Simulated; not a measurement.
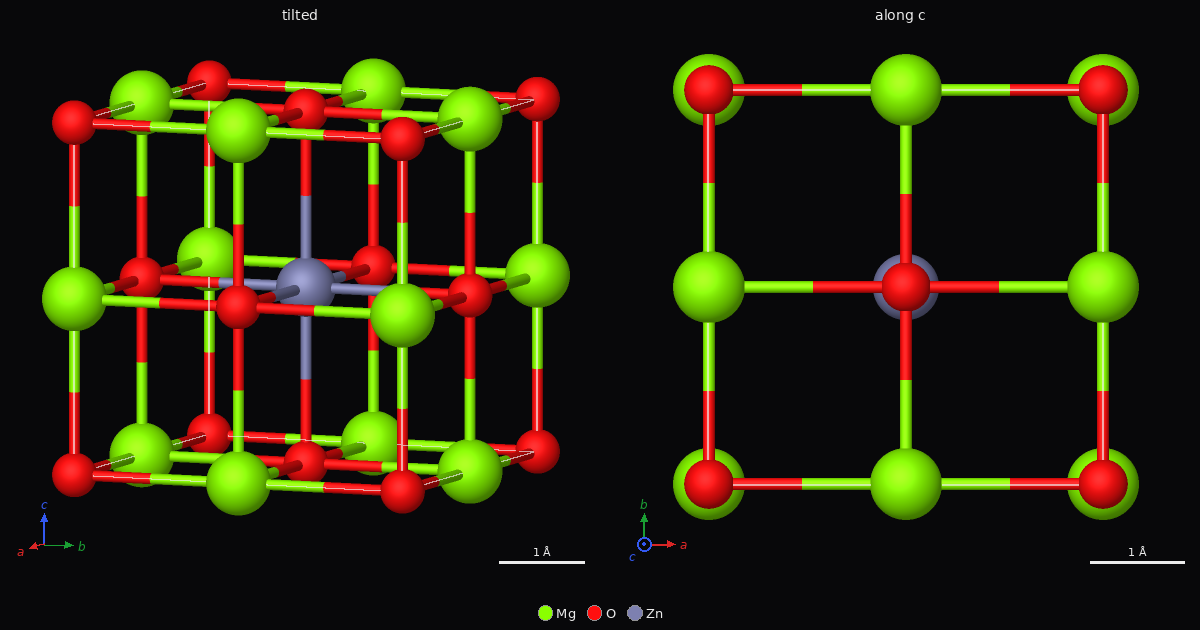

We look at a ball-and-stick model of the crystal slightly off an axis and along the c axis. The conventional unit cell is drawn as a box.

Mg3ZnO4, space group Pm-3m (No. 221), a = 4.223 Å, b = 4.223 Å, c = 4.223 Å, α = 90.00°, β = 90.00°, γ = 90.00°. The cell started as a structure type filled with these elements by a generator (whether the compound takes this form wasn't checked). Earlier steps of the study, as a rule a relaxation of our own, may have changed the cell and positions, so they can lie some per cent off the listed ones. It was the input of a calculation with the program.

This one geometry was computed with an electronic-structure code (DFT, plane waves, PAW) at four levels of theory: HSE06, PBE, PBE0 and r2SCAN. It was relaxed beforehand with r2SCAN.

Which level gives the highest pressure at this volume, and what does that say about its equilibrium volume?

Answer. Highest: PBE (6.2 GPa), which points to the largest equilibrium volume. Lowest, with the smallest volume: HSE06 (-0.1 GPa), PBE0 (0.0 GPa) and r2SCAN (0.0 GPa). Levels within 0.5 GPa of each other can't be told apart.

How does the band gap change with the level of theory?

Answer. PBE: a gap of 2.34 eV, indirect; r2SCAN: a gap of 3.05 eV, indirect; HSE06: a gap of 4.21 eV, indirect; PBE0: a gap of 4.93 eV, indirect.

Collect the results in a table.

Answer.
| level | cutoff (eV) | k-mesh of the run's cell | gap (eV) | pressure (GPa) |
| --- | --- | --- | --- | --- |
| HSE06 | 420 | 4×4×4 | 4.21 | -0.1 |
| PBE | 420 | 6×6×6 | 2.34 | 6.2 |
| PBE0 | 420 | 4×4×4 | 4.93 | 0.0 |
| r2SCAN | 500 | 6×6×6 | 3.05 | 0.0 |

Gaps are taken on the k-mesh, the band path or extra points of each run.

Wall times with 8 atoms in the input: PBE band structure, 2.9 s on 2 threads; r2SCAN single point, 3.6 s on 2 threads; PBE0 single point, 27 s on one NVIDIA H100 GPU, with 2 threads; HSE06 single point, 39 s on one NVIDIA H100 GPU, with 2 threads. They ran on 2 threads of AMD EPYC 7R13 (Zen 3), plus one NVIDIA H100 GPU for 2 of the runs. The times give a sense of scale, and aren't a controlled comparison. The hosts were shared, so the times are rough. The program was a development build.
